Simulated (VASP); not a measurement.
# BN: gap against volume and shear

Aim: follow the gap and pressure of BN through compression, expansion and shear. All runs use LDA. Left out of this account: 1 further run (self-consistent run: a reference on another mesh). The start is a cell from a database of measured crystal structures.

Method: LDA; plane waves and PAW (B, N), in VASP 6.6.1.

### 1. Set-up

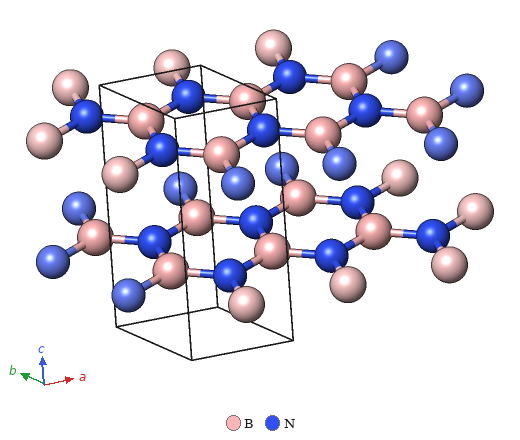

The starting structure, seen from a free direction (boron pink, nitrogen blue). 3×2×1 cells are drawn. Some periodic images of atoms are drawn too.

### 2. Bands, cell as listed

The mesh alone shows little of the dispersion and can miss band extrema, so KPOINTS_OPT adds a path through the symmetry points after the self-consistent cycle. LDA, the lowest rung, knows the local density alone.

Input file INCAR:

```
SYSTEM = BN
PREC = Accurate
ENCUT = 520
EDIFF = 1E-06
NELM = 100
ISMEAR = -1
SIGMA = 0.05
LREAL = .FALSE.
ALGO = Normal
GGA = CA
NBANDS = 22
LORBIT = 11
LWAVE = .FALSE.
LCHARG = .FALSE.
KPAR = 4
```

Input file POSCAR:

```
BN
1.0
    2.5039900000      0.0000000000      0.0000000000
   -1.2519950000      2.1685189508      0.0000000000
    0.0000000000      0.0000000000      6.6612000000
B N
2 2
Direct
    0.3333333333      0.6666666667      0.2500000000
    0.6666666667      0.3333333333      0.7500000000
    0.3333333333      0.6666666667      0.7500000000
    0.6666666667      0.3333333333      0.2500000000
```

Input file KPOINTS:

```
Automatic mesh
0
Gamma
11 11 4
0 0 0
```

Input file KPOINTS_OPT:

```
Line mode
16
Line-mode
Reciprocal
  0.00000000   0.00000000   0.00000000 GAMMA
  0.50000000   0.00000000   0.00000000 M

  0.50000000   0.00000000   0.00000000 M
  0.33333333   0.33333333   0.00000000 K

  0.33333333   0.33333333   0.00000000 K
  0.00000000   0.00000000   0.00000000 GAMMA

  0.00000000   0.00000000   0.00000000 GAMMA
  0.00000000   0.00000000   0.50000000 A

  0.00000000   0.00000000   0.50000000 A
  0.50000000   0.00000000   0.50000000 L

  0.50000000   0.00000000   0.50000000 L
  0.33333333   0.33333333   0.50000000 H

  0.33333333   0.33333333   0.50000000 H
  0.00000000   0.00000000   0.50000000 A

  0.50000000   0.00000000   0.50000000 L
  0.50000000   0.00000000   0.00000000 M

  0.33333333   0.33333333   0.00000000 K
  0.33333333   0.33333333   0.50000000 H
```

PAW data sets: B and N (LDA family, release 64).

Launch:

```console
$ mpirun -np 4 vasp_std
```

Log:

```text
[banner, memory and clock lines left out]
running    4 mpi-ranks, on    1 nodes
 distrk:  each k-point on    1 cores,    4 groups
 distr:  one band on    1 cores,    1 groups

 POSCAR found type information on POSCAR B N
 POSCAR found :  2 types and       4 ions
 LDA part: xc-table for (Slater(with rela. corr.)+CA(PZ))
 , standard interpolation
 POSCAR, INCAR and KPOINTS ok, starting setup
 FFT: planning ... GRIDC
 FFT: planning ... GRID_SOFT
 FFT: planning ... GRID
 WAVECAR not read
 entering main loop
       N       E                     dE             d eps       ncg     rms          rms(c)
DAV:   1     0.397578238290E+02    0.39758E+02   -0.75341E+03  2120   0.674E+02
DAV:   2    -0.399417272773E+02   -0.79700E+02   -0.73669E+02  2702   0.175E+02
DAV:   3    -0.425247889261E+02   -0.25831E+01   -0.25628E+01  2646   0.274E+01
DAV:   4    -0.425349868582E+02   -0.10198E-01   -0.10197E-01  2378   0.197E+00
DAV:   5    -0.425350442778E+02   -0.57420E-04   -0.57420E-04  2640   0.127E-01    0.110E+01
DAV:   6    -0.390478251449E+02    0.34872E+01   -0.29069E+00  2232   0.131E+01    0.477E+00
DAV:   7    -0.386919203685E+02    0.35590E+00   -0.36906E-01  2532   0.377E+00    0.301E+00
DAV:   8    -0.385756396517E+02    0.11628E+00   -0.19215E-01  2486   0.251E+00    0.422E-01
DAV:   9    -0.385721358311E+02    0.35038E-02   -0.80949E-03  2316   0.622E-01    0.201E-01
DAV:  10    -0.385721036719E+02    0.32159E-04   -0.71250E-04  2512   0.153E-01    0.276E-02
DAV:  11    -0.385720931718E+02    0.10500E-04   -0.29894E-05  2462   0.366E-02    0.165E-02
DAV:  12    -0.385720962410E+02   -0.30692E-05   -0.29270E-06  2442   0.970E-03    0.153E-03
DAV:  13    -0.385720962607E+02   -0.19745E-07   -0.38467E-08  1308   0.135E-03
   1 F= -.38572096E+02 E0= -.38572096E+02  d E =-.319691E-10
 Start KPOINTS_OPT (optional k-point list driver)
k-point batch [1-48\144]
       N       E                     dE             ncg
DAV:   1    -0.357985790292E+02   -0.26199E+05     2112
DAV:   2    -0.361060768088E+04   -0.35748E+04     2666
DAV:   3    -0.372494470898E+04   -0.11434E+03     2714
DAV:   4    -0.372527650681E+04   -0.33180E+00     2274
DAV:   5    -0.372527768079E+04   -0.11740E-02     2588
DAV:   6    -0.372527768770E+04   -0.69098E-05     2406
DAV:   7    -0.372527768776E+04   -0.54479E-07     2254
[...]
k-point batch [97-144\144]
       N       E                     dE             ncg
DAV:   1    -0.362706727260E+03   -0.33689E+05     2112
DAV:   2    -0.369502565698E+04   -0.33323E+04     2686
DAV:   3    -0.379757531933E+04   -0.10255E+03     2710
DAV:   4    -0.379787751342E+04   -0.30219E+00     2234
DAV:   5    -0.379787857203E+04   -0.10586E-02     2560
DAV:   6    -0.379787857769E+04   -0.56590E-05     2394
DAV:   7    -0.379787857775E+04   -0.57388E-07     2138
```

It took 9.4 s on 4 MPI ranks of Intel Xeon 6975P-C (Granite Rapids), shared host; peak memory 0.67 GiB; 34 s of CPU time.

Lines that name or quote the potential files are left out of all logs, and their timing lines are given in words.

From OUTCAR (step 2):

```text
ion  position               nearest neighbor table
   1  0.333  0.667  0.250-   4 1.45   4 1.45   4 1.45
   2  0.667  0.333  0.750-   3 1.45   3 1.45   3 1.45
   3  0.333  0.667  0.750-   2 1.45   2 1.45   2 1.45
   4  0.667  0.333  0.250-   1 1.45   1 1.45   1 1.45

  LATTYP: Found a hexagonal cell.
 ALAT       =     2.5039900000
 C/A-ratio  =     2.6602342661

 Subroutine GETGRP returns: Found 24 space group operations
 (whereof 12 operations were pure point group operations)

The static configuration has the point symmetry D_3d.
 The point group associated with its full space group is D_6h.

 Found     48 irreducible k-points:

   k-points           NKPTS =     48   k-points in BZ     NKDIM =     48   number of bands    NBANDS=     22

   dimension x,y,z NGX =    20 NGY =   20 NGZ =   50
   dimension x,y,z NGXF=    40 NGYF=   40 NGZF=  100

   ENCUT  =  520.0 eV  38.22 Ry    6.18 a.u.   4.66  4.66 12.39*2*pi/ulx,y,z

   NELECT =      16.0000    total number of electrons

 k-points in reciprocal lattice and weights: Automatic mesh
   0.00000000  0.00000000  0.00000000       0.002
   0.09090909 -0.00000000  0.00000000       0.012
   0.18181818 -0.00000000  0.00000000       0.012
   0.27272727  0.00000000  0.00000000       0.012
   0.36363636 -0.00000000  0.00000000       0.012
   0.45454545 -0.00000000  0.00000000       0.012
   0.09090909  0.09090909  0.00000000       0.012
   0.18181818  0.09090909  0.00000000       0.025
   0.27272727  0.09090909  0.00000000       0.025
[...]
0.27272727  0.27272727  0.50000000       0.012
   0.36363636  0.27272727  0.50000000       0.012

 average (electrostatic) potential at core
       1 -34.2299       2 -34.2299       3 -64.7838       4 -64.7838

 E-fermi :   3.2238

 k-point     1 :       0.0000    0.0000    0.0000
  band No.  band energies     occupation
    ...
      4      -2.0127      2.00000
      5       0.7782      2.00000
      6       0.7782      2.00000
      7       0.8148      2.00000
      8       0.8148      2.00000
      9       7.0357      0.00000
     10      12.1133      0.00000
     11      13.5501      0.00000
     12      13.5501      0.00000
     13      13.6743      0.00000
    ...

 k-point     2 :       0.0909   -0.0000    0.0000
  band No.  band energies     occupation
    ...
      4      -1.8124      2.00000
      5       0.1321      2.00000
      6       0.1637      2.00000
      7       0.4701      2.00000
      8       0.5116      2.00000
      9       7.3232      0.00000
     10      12.0206      0.00000
     11      13.3754      0.00000
     12      13.5874      0.00000
     13      14.2509      0.00000
    ...

 k-point     3 :       0.1818   -0.0000    0.0000
  band No.  band energies     occupation
    ...
      4      -1.4724      2.00000
      5      -1.4299      2.00000
      6      -1.2262      2.00000
      7      -0.2525      2.00000
      8      -0.2020      2.00000
      9       8.0758      0.00000
     10      11.5713      0.00000
     11      12.8044      0.00000
     12      12.9559      0.00000
     13      13.4947      0.00000
    ...

  Total       -1.3166419     -1.3166419     -0.1786716      0.0000000     -0.0000000      0.0000000
  in kB      -58.3216743    -58.3216743     -7.9143981      0.0000000     -0.0000000      0.0000000
  external PRESSURE =     -41.5192489 kB  Pullay stress =       0.0000000 kB

  energy-cutoff  :      520.00
  volume of cell :       36.17
      direct lattice vectors                 reciprocal lattice vectors
     2.503990000  0.000000000  0.000000000     0.399362617  0.230572115  0.000000000
    -1.251995000  2.168518951  0.000000000     0.000000000  0.461144229  0.000000000
     0.000000000  0.000000000  6.661200000     0.000000000  0.000000000  0.150123101

 POSITION                                       TOTAL-FORCE (eV/Angst)
 -----------------------------------------------------------------------------------
     -0.00000      1.44568      1.66530         0.000000     -0.000000      0.000000
      1.25200      0.72284      4.99590         0.000000      0.000000     -0.000000
     -0.00000      1.44568      4.99590         0.000000     -0.000000      0.000000
      1.25200      0.72284      1.66530        -0.000000      0.000000      0.000000
 -----------------------------------------------------------------------------------
    total drift:                               -0.000000      0.000000      0.000000

  FREE ENERGIE OF THE ION-ELECTRON SYSTEM (eV)
  ---------------------------------------------------
  free  energy   TOTEN  =       -38.5720962607 eV

  energy  without entropy=      -38.5720962607  energy(sigma->0) =      -38.57209626

 total charge
# of ion       s       p       d       tot
------------------------------------------
    1        0.740   1.437   0.000   2.176
    2        0.740   1.437   0.000   2.176
    3        1.214   2.766   0.000   3.980
    4        1.214   2.766   0.000   3.980
--------------------------------------------------
tot          3.907   8.406   0.000  12.313

[... 3 further parts left out ...]
```

At this level the cell is under a tension of 4.2 GPa, so at these settings it is away from equilibrium.

This step gave:

- SCF cycles: 13
- electrons: 16
- bands: 22
- irreducible k-points: 48
- symmetry operations: 24
- free energy (TOTEN): -38.57 eV
- Fermi energy: 3.224 eV
- pressure: -4.152 GPa
- metallic: no
- least gap on mesh and path: 4.040 eV
- least direct gap on mesh and path: 4.497 eV
- valence top at k: 0.3111, 0.3111, 0
- conduction bottom at k: 0.5, 0, 0
- least direct gap at k: 0.3333, 0.3333, 0.5

Electronic bands along the path, in eV, zero at the valence-band top; v1 is the highest filled band, c1 the lowest empty one:

| point | v4 | v3 | v2 | v1 | c1 | c2 | c3 | c4 |
| --- | --- | --- | --- | --- | --- | --- | --- | --- |
| Γ | -1.38 | -1.38 | -1.35 | -1.35 | 4.88 | 9.95 | 11.39 | 11.39 |
| M | -4.20 | -4.13 | -1.51 | -0.48 | 4.04 | 5.47 | 9.42 | 9.90 |
| K | -7.09 | -7.09 | -0.13 | -0.13 | 4.68 | 4.68 | 10.34 | 12.95 |
| Γ | -1.38 | -1.38 | -1.35 | -1.35 | 4.88 | 9.95 | 11.39 | 11.39 |
| A | -1.36 | -1.36 | -1.36 | -1.36 | 7.28 | 7.28 | 11.45 | 11.45 |
| L | -4.17 | -4.17 | -0.98 | -0.98 | 4.52 | 4.52 | 9.86 | 9.86 |
| H | -7.10 | -7.10 | -0.04 | -0.04 | 4.46 | 4.46 | 11.56 | 11.56 |
| A | -1.36 | -1.36 | -1.36 | -1.36 | 7.28 | 7.28 | 11.45 | 11.45 |
| jump to L | -4.17 | -4.17 | -0.98 | -0.98 | 4.52 | 4.52 | 9.86 | 9.86 |
| M | -4.20 | -4.13 | -1.51 | -0.48 | 4.04 | 5.47 | 9.42 | 9.90 |
| jump to K | -7.09 | -7.09 | -0.13 | -0.13 | 4.68 | 4.68 | 10.34 | 12.95 |
| H | -7.10 | -7.10 | -0.04 | -0.04 | 4.46 | 4.46 | 11.56 | 11.56 |

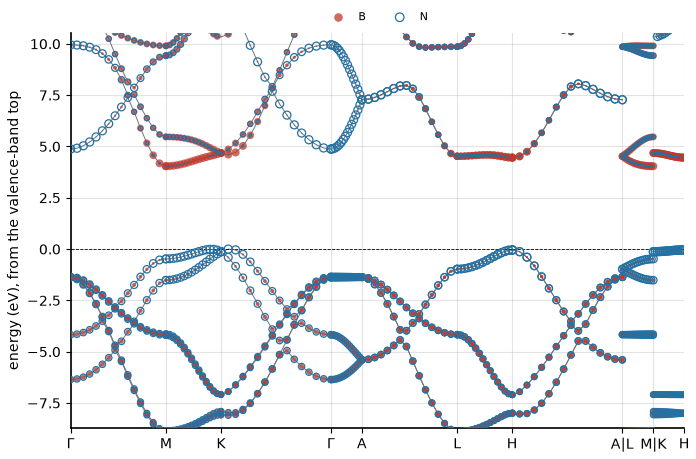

Electronic bands along the path; dots are coloured as in the legend, and their area grows with the weight.

The gap is 4.04 eV, indirect.

### 3. Bands, volume times 1.04

The cell is expanded evenly, with fractional positions held.

INCAR is that of step 2.

Input file POSCAR:

```
BN
1.0
    2.5369410156      0.0000000000      0.0000000000
   -1.2684705078      2.1970553674      0.0000000000
    0.0000000000      0.0000000000      6.7488574207
B N
2 2
Direct
    0.3333333333      0.6666666667      0.2500000000
    0.6666666667      0.3333333333      0.7500000000
    0.3333333333      0.6666666667      0.7500000000
    0.6666666667      0.3333333333      0.2500000000
```

KPOINTS is that of step 2.

KPOINTS_OPT is that of step 2.

Launch:

```console
$ mpirun -np 4 vasp_std
```

Log:

```text
[... set-up lines as in an earlier step ...]
 entering main loop
       N       E                     dE             d eps       ncg     rms          rms(c)
DAV:   1     0.387794825919E+02    0.38779E+02   -0.74442E+03  2120   0.667E+02
DAV:   2    -0.396053169450E+02   -0.78385E+02   -0.73123E+02  2680   0.174E+02
DAV:   3    -0.421795664659E+02   -0.25742E+01   -0.25547E+01  2710   0.276E+01
DAV:   4    -0.421893216158E+02   -0.97551E-02   -0.97545E-02  2362   0.197E+00
DAV:   5    -0.421893798510E+02   -0.58235E-04   -0.58235E-04  2566   0.129E-01    0.107E+01
DAV:   6    -0.389214384858E+02    0.32679E+01   -0.28394E+00  2274   0.129E+01    0.460E+00
DAV:   7    -0.386110455511E+02    0.31039E+00   -0.33339E-01  2552   0.354E+00    0.294E+00
DAV:   8    -0.384994395672E+02    0.11161E+00   -0.18875E-01  2520   0.245E+00    0.427E-01
DAV:   9    -0.384957830251E+02    0.36565E-02   -0.81065E-03  2340   0.618E-01    0.192E-01
DAV:  10    -0.384957619763E+02    0.21049E-04   -0.74133E-04  2514   0.154E-01    0.275E-02
DAV:  11    -0.384957508303E+02    0.11146E-04   -0.28061E-05  2476   0.354E-02    0.159E-02
DAV:  12    -0.384957541434E+02   -0.33131E-05   -0.33010E-06  2418   0.973E-03    0.153E-03
DAV:  13    -0.384957541673E+02   -0.23821E-07   -0.38570E-08  1320   0.131E-03
   1 F= -.38495754E+02 E0= -.38495754E+02  d E =-.997445E-10
 Start KPOINTS_OPT (optional k-point list driver)
k-point batch [1-48\144]
       N       E                     dE             ncg
DAV:   1    -0.264136114199E+03   -0.24858E+05     2112
DAV:   2    -0.375243771739E+04   -0.34883E+04     2742
DAV:   3    -0.386446095276E+04   -0.11202E+03     2634
DAV:   4    -0.386479259952E+04   -0.33165E+00     2280
DAV:   5    -0.386479390166E+04   -0.13021E-02     2584
DAV:   6    -0.386479391001E+04   -0.83409E-05     2454
DAV:   7    -0.386479391007E+04   -0.60005E-07     2144
[...]
k-point batch [97-144\144]
       N       E                     dE             ncg
DAV:   1    -0.496851536912E+03   -0.33136E+05     2112
DAV:   2    -0.383060617770E+04   -0.33338E+04     2656
DAV:   3    -0.393777042677E+04   -0.10716E+03     2750
DAV:   4    -0.393810107890E+04   -0.33065E+00     2254
DAV:   5    -0.393810233229E+04   -0.12534E-02     2570
DAV:   6    -0.393810233949E+04   -0.72043E-05     2454
DAV:   7    -0.393810233954E+04   -0.44163E-07     2142
```

The job ended after 9.6 s (4 MPI ranks; peak memory 0.64 GiB; 35 s of CPU time).

From OUTCAR (step 3):

```text
  LATTYP: Found a hexagonal cell.
 ALAT       =     2.5369410156
 C/A-ratio  =     2.6602342661

 Found     48 irreducible k-points:

   ENCUT  =  520.0 eV  38.22 Ry    6.18 a.u.   4.72  4.72 12.55*2*pi/ulx,y,z

   NELECT =      16.0000    total number of electrons

 E-fermi :   2.8907

 k-point     1 :       0.0000    0.0000    0.0000
  band No.  band energies     occupation
    ...
      4      -2.1445      2.00000
      5       0.4622      2.00000
      6       0.4622      2.00000
      7       0.4966      2.00000
      8       0.4966      2.00000
      9       6.6852      0.00000
     10      11.5604      0.00000
     11      12.9576      0.00000
     12      12.9576      0.00000
     13      13.0739      0.00000
    ...

 k-point     2 :       0.0909   -0.0000    0.0000
  band No.  band energies     occupation
    ...
      4      -1.9509      2.00000
      5      -0.1733      2.00000
      6      -0.1445      2.00000
      7       0.1665      2.00000
      8       0.2055      2.00000
      9       6.9723      0.00000
     10      11.4639      0.00000
     11      12.7469      0.00000
     12      12.9695      0.00000
     13      13.6311      0.00000
    ...

  Total       -4.3797830     -4.3797830     -0.2455124      0.0000000      0.0000000      0.0000000
  in kB     -186.5441135   -186.5441135    -10.4568881      0.0000000      0.0000000      0.0000000
  external PRESSURE =    -127.8483717 kB  Pullay stress =       0.0000000 kB

  energy-cutoff  :      520.00
  volume of cell :       37.62
      direct lattice vectors                 reciprocal lattice vectors
     2.536941016  0.000000000  0.000000000     0.394175503  0.227577333  0.000000000
    -1.268470508  2.197055367  0.000000000     0.000000000  0.455154665  0.000000000
     0.000000000  0.000000000  6.748857421     0.000000000  0.000000000  0.148173230

 POSITION                                       TOTAL-FORCE (eV/Angst)
 -----------------------------------------------------------------------------------
     -0.00000      1.46470      1.68721        -0.000000      0.000000      0.000000
      1.26847      0.73235      5.06164        -0.000000     -0.000000      0.000000
     -0.00000      1.46470      5.06164         0.000000      0.000000      0.000000
      1.26847      0.73235      1.68721         0.000000     -0.000000      0.000000
 -----------------------------------------------------------------------------------
    total drift:                                0.000000     -0.000000      0.000000

  FREE ENERGIE OF THE ION-ELECTRON SYSTEM (eV)
  ---------------------------------------------------
  free  energy   TOTEN  =       -38.4957541673 eV

  energy  without entropy=      -38.4957541672  energy(sigma->0) =      -38.49575417

 total charge
# of ion       s       p       d       tot
------------------------------------------
    1        0.723   1.383   0.000   2.106
    2        0.723   1.383   0.000   2.106
    3        1.207   2.733   0.000   3.940
    4        1.207   2.733   0.000   3.940
--------------------------------------------------
tot          3.861   8.233   0.000  12.093

[... 4 parts as in an earlier step ...]

[... 7 further parts left out ...]
```

This step gave:

| Quantity | Value |
| --- | --- |
| free energy (TOTEN) | -38.50 eV |
| Fermi energy | 2.891 eV |
| pressure | -12.78 GPa |
| least gap on mesh and path | 4.000 eV |
| least direct gap on mesh and path | 4.405 eV |

Electronic bands along the path, in eV, zero at the valence-band top; v1 is the highest filled band, c1 the lowest empty one:

```
    point     v4     v3     v2     v1    c1    c2     c3     c4
        Γ  -1.42  -1.42  -1.39  -1.39  4.80  9.67  11.07  11.07
        M  -4.14  -4.08  -1.44  -0.46  4.00  5.33   9.07   9.49
        K  -7.04  -7.04  -0.12  -0.12  4.57  4.57  10.27  12.62
        Γ  -1.42  -1.42  -1.39  -1.39  4.80  9.67  11.07  11.07
        A  -1.41  -1.41  -1.41  -1.41  7.09  7.09  11.13  11.13
        L  -4.11  -4.11  -0.93  -0.93  4.45  4.45   9.45   9.45
        H  -7.05  -7.05  -0.04  -0.04  4.37  4.37  11.44  11.44
        A  -1.41  -1.41  -1.41  -1.41  7.09  7.09  11.13  11.13
jump to L  -4.11  -4.11  -0.93  -0.93  4.45  4.45   9.45   9.45
        M  -4.14  -4.08  -1.44  -0.46  4.00  5.33   9.07   9.49
jump to K  -7.04  -7.04  -0.12  -0.12  4.57  4.57  10.27  12.62
        H  -7.05  -7.05  -0.04  -0.04  4.37  4.37  11.44  11.44
```

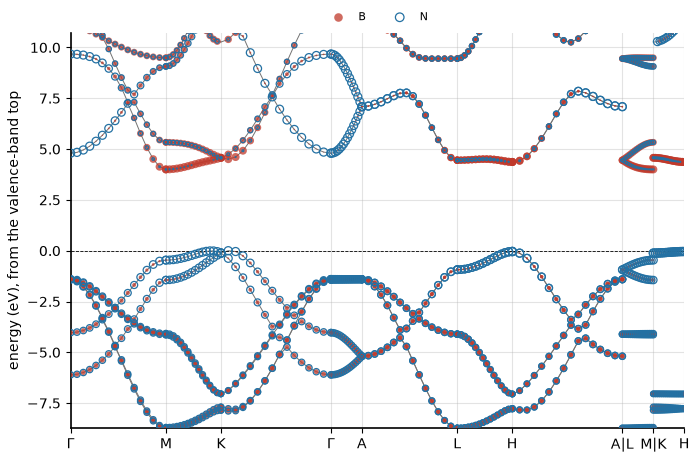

Electronic bands along the path; dots are coloured as in the legend, and their area grows with the weight.

The gap is 4.00 eV, indirect. That is -0.04 eV from the cell as listed. The pressure is -12.78 GPa.

(Part 1 of 4 ends here.)

[Lines on the potential files, build, host, timing and source positions are cut from VASP's logs without a mark.]

[Logs are printed without paths, hosts, clocks, repeated set-up lines and the standing remarks that a program may print on its own settings, such as how far it seeks lower states.]

[Hosts, paths, dates, database ids (printed as entryN), source tags and the programs' standing remarks are cut or masked in the printed files.]

[A measured line is paired with the nearest computed mode of its activity, which favours agreement.]

[In band tables of VASP the shares of atoms and orbitals are scaled to a sum of 1 inside the atoms' spheres.]
